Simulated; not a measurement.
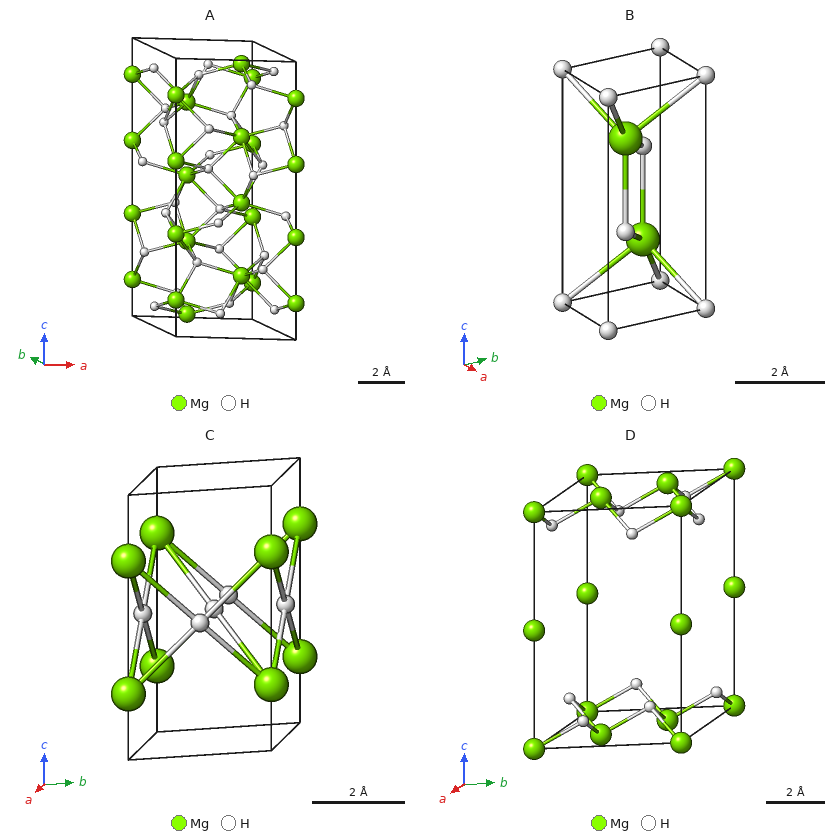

Four structures of Mg₂H₃, each relaxed to rest (conventional cells in solid outline, small ones repeated, each panel with its own scale). Method: DFT PBE, scalar-relativistic, plane waves, PAW, without spin polarisation.

What are the structures shown?

A: 30 atoms a cell on a rhombohedral (trigonal R) lattice, R-3c; B: 5 atoms a cell on a primitive hexagonal lattice, P-3m1; C: 5 atoms a cell on a primitive hexagonal lattice, P6/mmm; D: 10 atoms a cell on a primitive hexagonal lattice, P-31m.

Rank them by energy, lowest first.

B, then D (+22 meV/atom), A (+57 meV/atom) and C (+589 meV/atom), energies at zero smearing.

Collect the results in a table.

| panel | structure | E − E(lowest) (meV/atom) | volume (Å³/atom) | gap (eV) |
| --- | --- | --- | --- | --- |
| B | P-3m1 | 0 | 10.1 | metal |
| D | P-31m | 22 | 20.3 | 1.72 |
| A | R-3c | 57 | 10.5 | metal |
| C | P6/mmm | 589 | 11.3 | metal |

Some of these may be structure types tried for this composition rather than known phases, and the most stable form need not be among them. Gaps are taken on the k-mesh, the band path or extra points of each run.

Cost: 4 timed runs behind this (PBE cell relaxation; inputs of 5 to 10 atoms) needed 12 to 52 s of wall time each, on one thread of various Arm Neoverse and Intel Xeon processors. The hosts were shared, so the times are rough. The program was a development build.
